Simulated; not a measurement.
SnO$_{2}$

Input

```
crystal:
  lattice:
    - [3.1939388854, 3.1e-09, 0.0]
    - [-1.5969694454, 2.7660322113, 0.0]
    - [0.0, 0.0, 5.0197525012]
  atoms:
    - { symbol: Sn, position: [0.0, 0.0, 0.0] }
    - { symbol: O, position: [0.6666666667, 0.3333333333, 0.799847357] }
    - { symbol: O, position: [0.3333333333, 0.6666666667, 0.200152643] }
kpoints:
  mp_grid: { grid: [12, 12, 6] }
hamiltonian:
  xc: r2scan
  dispersion: rvv10
scf:
  occupations: { method: fermi_dirac, width: 0.03 }
relax:
  f_tol: 0.01
  cell: {}
  max_steps: 120
output:
  write_density: true
  write_potential: true
  elf: true
  volumetric_format: npy
```

Launched as:

```sh
dft run input.yaml --threads 2 --pin off --max-ram 2211MiB --backend cpu --events-out ev --progress --plain --runs-dir out
```

Below, planes, directions and counts refer to the conventional cell (a = 3.19 Å, b = 3.19 Å, c = 4.49 Å, α = 90.00°, β = 90.00°, γ = 120.00°).

The fields are those of the relaxed geometry.

Space group P-3m1; a cell that goes back to a database of computed crystals (as listed there, or changed since), not necessarily the ambient phase; started from the ZrS2-164 prototype, which need not be the ambient phase.

Level of theory: DFT, r2SCAN+rVV10, plane waves, PAW.

> What will maps of the valence pseudo-density and electron localisation function show?

Sn–O (2.09 Å): the density is about 0.64 e/Å³ at the midpoint; the ELF peaks at about 0.80 in the valence shell of O, 0.6 Å from its nucleus, and is about 0.25 at the midpoint (no localised pair shows between them).

> Metal or insulator at this level of theory?

It is gapped, with a Kohn–Sham gap of 2.5 eV at the computed k-points (the band edges may lie off the mesh, which would make the gap smaller).

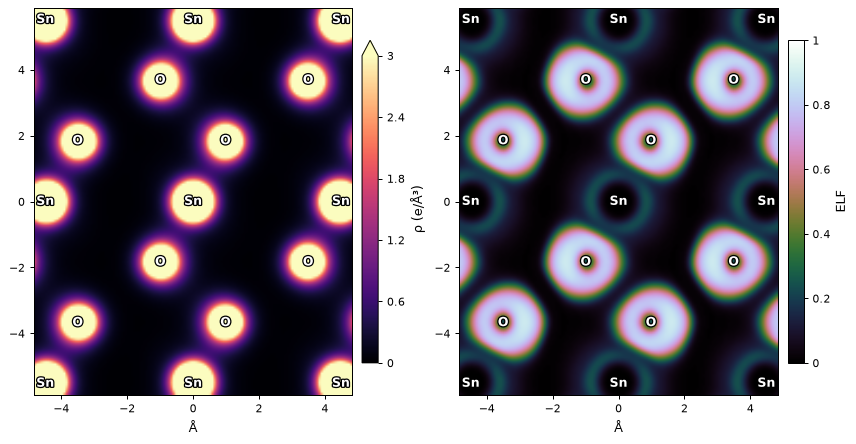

Computed valence pseudo-density and electron localisation function on the (110) plane of the conventional cell, in this order. 

Time and hardware: the r2SCAN+rVV10 relaxation behind this (3 atoms in its input) took 25 s of wall time on 2 threads of Intel Xeon 6975P-C (Granite Rapids), with a peak memory of 0.61 GiB. The host was shared, so the time is rough. The program was a development build.
